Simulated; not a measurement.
## Single-point calculation, with input and output: Bi (part 2 of 2)

Bi (slab, 6 atoms in the cell); DFT, LDA, all-electron LAPW, scalar-relativistic, no spin polarisation; 12×7×1 k-mesh, Fermi–Dirac smearing of 0.08 eV.

Geometry of the input (Å; fractional positions):
```
3.4589  0.0000  0.0000
0.0000  5.6736  0.0000
0.0000  0.0000  22.9894
Bi 0.7500  0.7500  0.3480
Bi 0.2500  0.2500  0.3914
Bi 0.2500  0.7500  0.4783
Bi 0.7500  0.2500  0.5217
Bi 0.7500  0.7500  0.6086
Bi 0.2500  0.2500  0.6520
```

### Output, continued
```
  k-point 1: bands = ["-149.5587", "-149.5586", "-149.3840", "-149.3840", "-149.3295", "-149.3295", "-144.8081", "-144.8081", "-144.8079", "-144.8079", "-144.8024", "-144.8024", "-144.8008", "-144.8008", "-144.7982", "-144.7982", "-144.7938", "-144.7938", "-144.7933", "-144.7933", "-144.6394", "-144.6394", "-144.6392", "-144.6392", "-144.6331", "-144.6331", "-144.6306", "-144.6306", "-144.6287", "-144.6287", "-144.6213", "-144.6212", "-144.6211", "-144.6211", "-144.5826", "-144.5826", "-144.5824", "-144.5824", "-144.5818", "-144.5818", "-144.5807", "-144.5807", "-144.5803", "-144.5803", "-144.5781", "-144.5781", "-144.5780", "-144.5780", "-87.6914", "-87.6910", "-87.6703", "-87.6702", "-87.6630", "-87.6618", "-87.5135", "-87.5135", "-87.4943", "-87.4943", "-87.4853", "-87.4853", "-87.4448", "-87.4448", "-87.4395", "-87.4395", "-87.4377", "-87.4377", "-19.1886", "-19.1413", "-19.1019", "-19.0922", "-19.0659", "-19.0530", "-19.0527", "-19.0505", "-19.0356", "-18.9735", "-18.9584", "-18.9552", "-18.8885", "-18.8872", "-18.8837", "-18.8835", "-18.8799", "-18.8765", "-18.8751", "-18.8595", "-18.8232", "-18.8217", "-18.7997", "-18.7974", "-18.7915", "-18.7851", "-18.7744", "-18.7724", "-18.7395", "-18.7394", "-9.6225", "-8.5784", "-7.4792", "-6.9895", "-6.2583", "-5.9123", "-0.7590", "-0.1921", "0.1722", "1.2597", "1.9406", "2.6597", "3.3122", "4.8683", "5.4812", "5.6057", "5.8422", "6.0173", "7.1401", "7.4427", "7.5758", "7.6556", "8.1585", "8.2371", "8.6051", "8.9181", "9.1056", "9.4593", "9.9907", "10.2656", "10.3014", "10.4738", "10.8153", "11.2496", "11.4329", "11.5224", "12.0657", "12.2114"]
  k-point 2: bands = ["-149.5587", "-149.5586", "-149.3840", "-149.3840", "-149.3295", "-149.3295", "-144.8081", "-144.8081", "-144.8079", "-144.8079", "-144.8024", "-144.8024", "-144.8008", "-144.8008", "-144.7982", "-144.7982", "-144.7938", "-144.7938", "-144.7933", "-144.7933", "-144.6394", "-144.6394", "-144.6392", "-144.6392", "-144.6331", "-144.6331", "-144.6306", "-144.6306", "-144.6287", "-144.6287", "-144.6213", "-144.6212", "-144.6211", "-144.6211", "-144.5826", "-144.5826", "-144.5824", "-144.5824", "-144.5818", "-144.5818", "-144.5807", "-144.5807", "-144.5803", "-144.5803", "-144.5781", "-144.5781", "-144.5780", "-144.5780", "-87.6913", "-87.6911", "-87.6702", "-87.6702", "-87.6628", "-87.6620", "-87.5135", "-87.5135", "-87.4943", "-87.4943", "-87.4853", "-87.4853", "-87.4448", "-87.4448", "-87.4395", "-87.4395", "-87.4377", "-87.4377", "-19.1813", "-19.1484", "-19.1043", "-19.0918", "-19.0835", "-19.0592", "-19.0417", "-19.0372", "-19.0285", "-18.9863", "-18.9505", "-18.9475", "-18.8936", "-18.8882", "-18.8852", "-18.8806", "-18.8799", "-18.8783", "-18.8751", "-18.8724", "-18.8265", "-18.8246", "-18.7913", "-18.7882", "-18.7822", "-18.7762", "-18.7741", "-18.7705", "-18.7494", "-18.7484", "-9.3489", "-8.3274", "-7.6127", "-7.2787", "-6.7601", "-6.1799", "-0.4354", "0.3859", "0.4392", "1.2946", "2.7508", "2.8852", "3.4628", "5.0759", "5.1845", "5.5335", "6.3096", "6.3151", "6.4105", "7.0519", "7.3449", "7.3852", "8.0550", "8.0594", "8.4296", "8.7345", "8.9594", "9.1347", "9.6985", "9.6990", "10.0073", "10.4032", "10.7446", "10.7789", "11.0401", "11.4105", "11.6896", "11.9911"]
  k-point 27: bands = ["-149.5586", "-149.5586", "-149.3840", "-149.3840", "-149.3294", "-149.3294", "-144.8081", "-144.8081", "-144.8079", "-144.8079", "-144.8024", "-144.8024", "-144.8008", "-144.8008", "-144.7982", "-144.7982", "-144.7938", "-144.7938", "-144.7933", "-144.7933", "-144.6394", "-144.6394", "-144.6392", "-144.6392", "-144.6331", "-144.6331", "-144.6306", "-144.6306", "-144.6287", "-144.6287", "-144.6213", "-144.6213", "-144.6211", "-144.6211", "-144.5826", "-144.5826", "-144.5824", "-144.5824", "-144.5818", "-144.5818", "-144.5807", "-144.5807", "-144.5803", "-144.5803", "-144.5781", "-144.5781", "-144.5780", "-144.5780", "-87.6923", "-87.6923", "-87.6702", "-87.6702", "-87.6623", "-87.6623", "-87.5135", "-87.5135", "-87.4953", "-87.4953", "-87.4853", "-87.4853", "-87.4447", "-87.4447", "-87.4405", "-87.4405", "-87.4376", "-87.4376", "-19.1421", "-19.1421", "-19.1115", "-19.1115", "-19.0550", "-19.0550", "-19.0398", "-19.0398", "-18.9826", "-18.9826", "-18.9388", "-18.9388", "-18.9084", "-18.9084", "-18.8692", "-18.8692", "-18.8577", "-18.8577", "-18.8188", "-18.8188", "-18.7986", "-18.7986", "-18.7966", "-18.7966", "-18.7698", "-18.7698", "-18.7629", "-18.7629", "-18.7142", "-18.7142", "-6.6022", "-6.6022", "-6.1773", "-6.1773", "-6.0429", "-6.0429", "-0.7398", "-0.7398", "-0.4312", "-0.4312", "0.1971", "0.1971", "3.0805", "3.0805", "3.7439", "3.7439", "4.8710", "4.8710", "5.3538", "5.3538", "5.8900", "5.8900", "6.6463", "6.6463", "9.3756", "9.3756", "9.8728", "9.8728", "10.4568", "10.4568", "11.0472", "11.0472", "11.4240", "11.4240", "11.7057", "11.7057", "11.9739", "11.9739"]
--- Löwdin populations: 6 sites ---
  site symbol       q [e]
     0     Bi     82.9989
     1     Bi     82.9628
     2     Bi     82.9248
     3     Bi     82.9248
     4     Bi     82.9628
     5     Bi     82.9989
  spilling = 0.000456 (of n_electrons = 498.000000)
```

### File populations.tsv
```
# site	symbol	l	j	q
# orbitals = lowdin
# n_electrons = 498.000000
# spilling = 0.000456
# projection_atom_Bi: 1s2 2s2 2p6 3s2 3p6 3d10 4s2 4p6 4d10 4f14 5s2 5p6 5d10 6s2 6p3
0	Bi	0_1S	-	2.000000
0	Bi	0_2S	-	1.999998
0	Bi	0_3S	-	1.999984
0	Bi	0_4S	-	1.999854
0	Bi	0_5S	-	1.998332
0	Bi	0_6S	-	1.935519
0	Bi	1_2P	-	6.000000
0	Bi	1_3P	-	5.999998
0	Bi	1_4P	-	5.999974
0	Bi	1_5P	-	5.998701
0	Bi	1_6P	-	3.069128
0	Bi	2_3D	-	9.999999
0	Bi	2_4D	-	9.999988
0	Bi	2_5D	-	9.997406
0	Bi	3_4F	-	13.999989
1	Bi	0_1S	-	2.000000
1	Bi	0_2S	-	1.999998
1	Bi	0_3S	-	1.999986
1	Bi	0_4S	-	1.999878
1	Bi	0_5S	-	1.998620
1	Bi	0_6S	-	1.944500
1	Bi	1_2P	-	6.000000
1	Bi	1_3P	-	5.999997
1	Bi	1_4P	-	5.999968
1	Bi	1_5P	-	5.998359
1	Bi	1_6P	-	3.024481
1	Bi	2_3D	-	9.999999
1	Bi	2_4D	-	9.999987
1	Bi	2_5D	-	9.997053
1	Bi	3_4F	-	13.999989
2	Bi	0_1S	-	2.000000
2	Bi	0_2S	-	1.999998
2	Bi	0_3S	-	1.999989
2	Bi	0_4S	-	1.999904
2	Bi	0_5S	-	1.998923
2	Bi	0_6S	-	1.955156
2	Bi	1_2P	-	6.000000
2	Bi	1_3P	-	5.999997
2	Bi	1_4P	-	5.999964
2	Bi	1_5P	-	5.998083
2	Bi	1_6P	-	2.976160
2	Bi	2_3D	-	9.999999
2	Bi	2_4D	-	9.999987
2	Bi	2_5D	-	9.996682
2	Bi	3_4F	-	13.999989
3	Bi	0_1S	-	2.000000
3	Bi	0_2S	-	1.999998
3	Bi	0_3S	-	1.999989
3	Bi	0_4S	-	1.999904
3	Bi	0_5S	-	1.998923
3	Bi	0_6S	-	1.955156
3	Bi	1_2P	-	6.000000
3	Bi	1_3P	-	5.999997
3	Bi	1_4P	-	5.999964
3	Bi	1_5P	-	5.998083
3	Bi	1_6P	-	2.976160
3	Bi	2_3D	-	9.999999
3	Bi	2_4D	-	9.999987
3	Bi	2_5D	-	9.996682
3	Bi	3_4F	-	13.999989
4	Bi	0_1S	-	2.000000
4	Bi	0_2S	-	1.999998
4	Bi	0_3S	-	1.999986
4	Bi	0_4S	-	1.999878
4	Bi	0_5S	-	1.998620
4	Bi	0_6S	-	1.944500
4	Bi	1_2P	-	6.000000
4	Bi	1_3P	-	5.999997
4	Bi	1_4P	-	5.999968
4	Bi	1_5P	-	5.998359
4	Bi	1_6P	-	3.024481
4	Bi	2_3D	-	9.999999
4	Bi	2_4D	-	9.999987
4	Bi	2_5D	-	9.997053
4	Bi	3_4F	-	13.999989
5	Bi	0_1S	-	2.000000
5	Bi	0_2S	-	1.999998
5	Bi	0_3S	-	1.999984
5	Bi	0_4S	-	1.999854
5	Bi	0_5S	-	1.998332
5	Bi	0_6S	-	1.935519
5	Bi	1_2P	-	6.000000
5	Bi	1_3P	-	5.999998
5	Bi	1_4P	-	5.999974
5	Bi	1_5P	-	5.998701
5	Bi	1_6P	-	3.069128
5	Bi	2_3D	-	9.999999
5	Bi	2_4D	-	9.999988
5	Bi	2_5D	-	9.997406
5	Bi	3_4F	-	13.999989
```

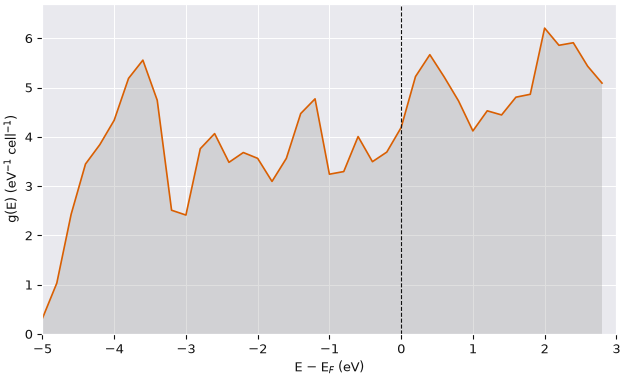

Figure 1. Density of states, with energies from the Fermi level. There are states at the Fermi level: a metal at this level of theory.

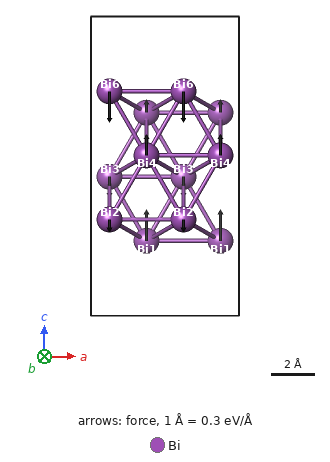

Figure 2. Forces on the atoms as black arrows (ball-and-stick view of the 2 × 1 repeat of the cell, with the vacuum cut short, along the b axis; atoms are numbered from 1 in the order of the input). The largest act on Bi1, Bi6 (0.44 eV/Å); Bi3, Bi4 (0.30 eV/Å); Bi2, Bi5 (0.19 eV/Å). The geometry is not a stationary point of this energy.

### Results in brief

| quantity | value |
| --- | --- |
| outcome | converged |
| electrons in bands | 222 |
| free energy | −3512371.3169 eV |
| Fermi energy | 4.027 eV |
| electronic character | metal |
| largest force (length of the vector) | 0.444 eV/Å |
| hardware | 2 threads of Intel Xeon (Granite Rapids), 32 GiB of memory available, shared host |
| wall time | 1.7 min (CPU time 3.4 min) |
| peak memory | 1.3 GiB |

### Notes

Spin–orbit coupling is left out, which matters for Bi.
